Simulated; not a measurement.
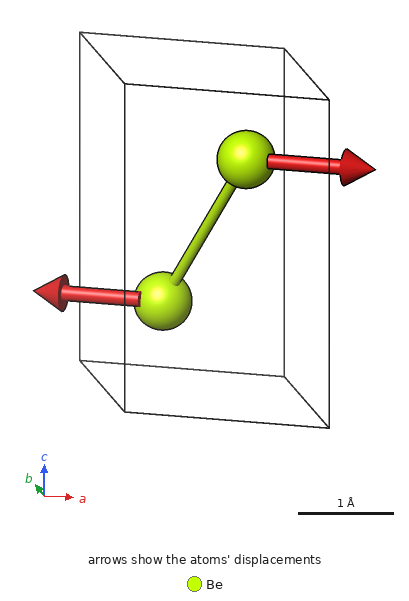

One vibrational mode of a crystal of Be (a generated structure) at the zone centre. The red arrows are the displacements of the atoms (eigenvector over the root of the mass), of arbitrary overall length and sign. Style: ball-and-stick. Shown: the cell of the calculation, slightly off an axis.

Theory: DFT PBE, scalar-relativistic, plane waves, PAW. (plane-wave cutoff 420 eV; k-point mesh 30 × 30 × 16; occupations fermi dirac; smearing width 0.15 eV; no spin polarisation)

The frequencies depend somewhat on the k-mesh and the smearing.

**Give the symmetry, activity and frequency of this mode.**

This is the E₂g mode (doubly degenerate; one member of the set is drawn) at 467 cm⁻¹, the lowest optical level, Raman-active by symmetry. All motion is along a; atoms of one kind move against one another, with no net shift of their sublattice.

Run time: the PBE phonon run behind this took 70 s (wall time) on one thread of Arm Neoverse N1, with a peak memory of 0.92 GiB. The host was shared, so the time is rough. The program was a development build.
